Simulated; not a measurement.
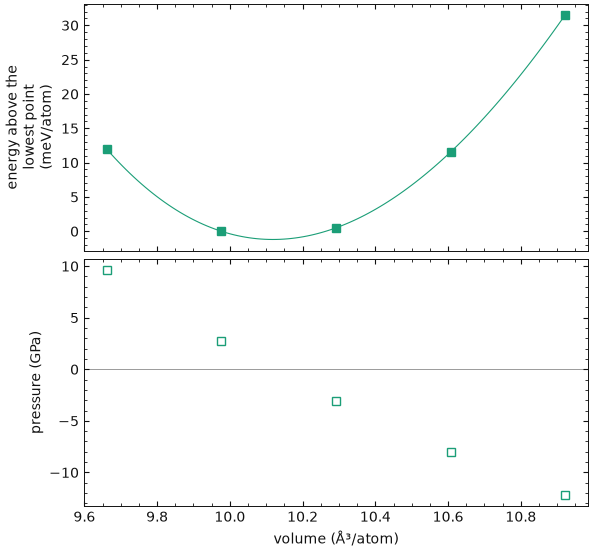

Caption: Energy above the lowest point and pressure against volume for AsO₂, space group Fm-3m (No. 225) (one of a set of cubic test structures, which need not be the stable phase).

A third-order Birch–Murnaghan fit gives V0 = 10.12 Å³/atom, B0 = 188 GPa and B′ = 4.3. The energy above the lowest point is 11.9 meV/atom at volume 9.66 Å³/atom and 31.5 meV/atom at 10.92 Å³/atom; the lowest computed point is at volume 9.98 Å³/atom (0.0 meV/atom), and no other minimum shows among the points. The pressure falls from 9.6 GPa at volume 9.66 Å³/atom to −12.2 GPa at 10.92 Å³/atom, and changes sign near 10.12 Å³/atom.

Calculation (development build): equation of state of a cubic crystal from periodic Kohn-Sham density functional theory without spin, third-order Birch-Murnaghan fit to the free energies; pressure corrected for the finite basis. Level: r2SCAN.

- structure type: fluorite
- atoms in cell: 3
- space group number: 225
- lattice centring: face-centred primitive
- k mesh: 12×12×12
- occupation method: Fermi–Dirac
- occupation width: 0.1 eV
- wave cutoff: 1050 eV
- datasets: hand-made PAW
- density tolerance: 1e−09 eV
- bands: 18
- density cutoff ratio: 5
- search for lower states: default
- xc grid level: 2

Note: cubic model structure, not the ambient form.
